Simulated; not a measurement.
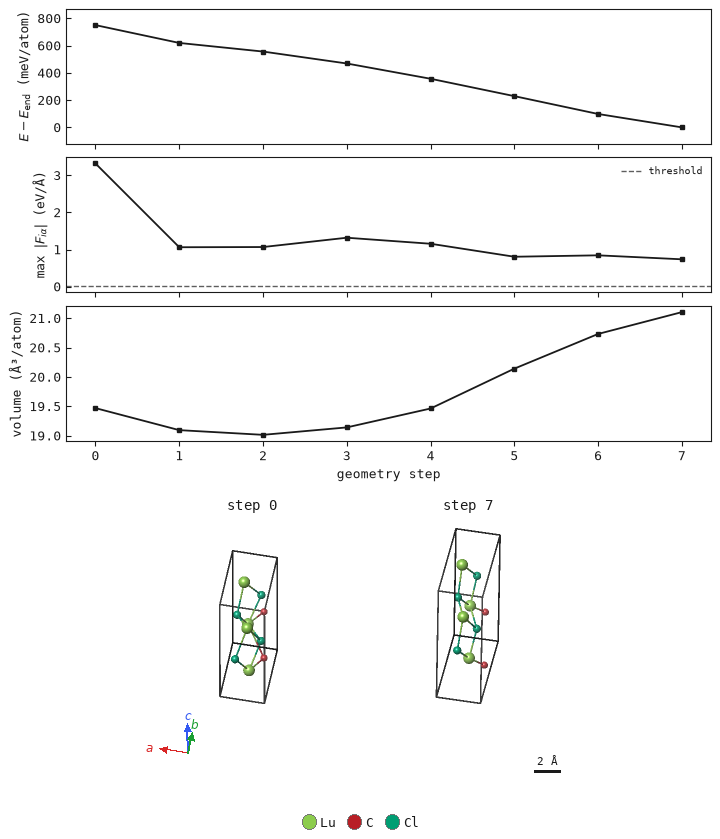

First and last geometry of a relaxation of solid Lu₂CCl₂ (built on the Bi2SeO2-139 type type), with the history of the run. A ball-and-stick model of the cell of the calculation, reduced to other axes, seen from a free direction. Lengths and directions refer to the drawn axes.

Case: shaken.

All numbers below come from an electronic-structure code, DFT, PBEsol, plane waves, PAW. Settings: plane-wave cutoff 420 eV; k-point mesh 6 × 6 × 6; occupations fermi dirac; smearing width 0.05 eV; no spin polarisation; cell and atoms relaxed; force threshold 0.01 eV/Å; at most 120 steps.

> What do the curves and the structures tell?

The run was cut off at its time limit before the relaxation converged, so the last structure is only a point on the way. The atom that moves furthest relative to the cell is a C atom (1.19 Å along [−1 0 −2]). Largest moves by element: C 1.19 Å, Lu 0.78 Å, Cl 0.45 Å. The volume changes by +8.4 %, with a 3.840 → 3.716 Å (−3.2 %), b 7.141 → 7.342 Å (+2.8 %), c 7.695 → 8.706 Å (+13.1 %), α 73.6° → 64.3°, β 90.0° → 89.1°, γ 74.8° → 81.0°. Among the contacts that change: C–Lu 3.113 → 4.879 Å, C–Lu 3.105 → 4.838 Å, C–Lu 3.218 → 4.895 Å, C–Lu 3.175 → 4.832 Å. Near contacts open: C–Lu (3.07 → 4.52 Å), C–Lu (3.10 → 4.84 Å), C–Lu (3.11 → 4.88 Å). Bond angles that change, for instance: Lu–C–Lu 103.6° → 158.8°, Cl–Lu–C 151.4° → 109.2°, Lu–C–Lu 104.2° → 144.3°. The space group stays P1 (No. 1). The energy falls by 750 meV per atom in 7 geometry steps. Largest force component: 3.3 eV/Å at the start, 0.74 eV/Å at the end. The pressure goes from 1.37 to 2.49 GPa. Cost: 25 min on 2 threads of Intel(R) Xeon(R) Platinum 8259CL CPU @ 2.50GHz (Skylake/Cascade Lake), on a shared host, peak memory 1.6 GiB.
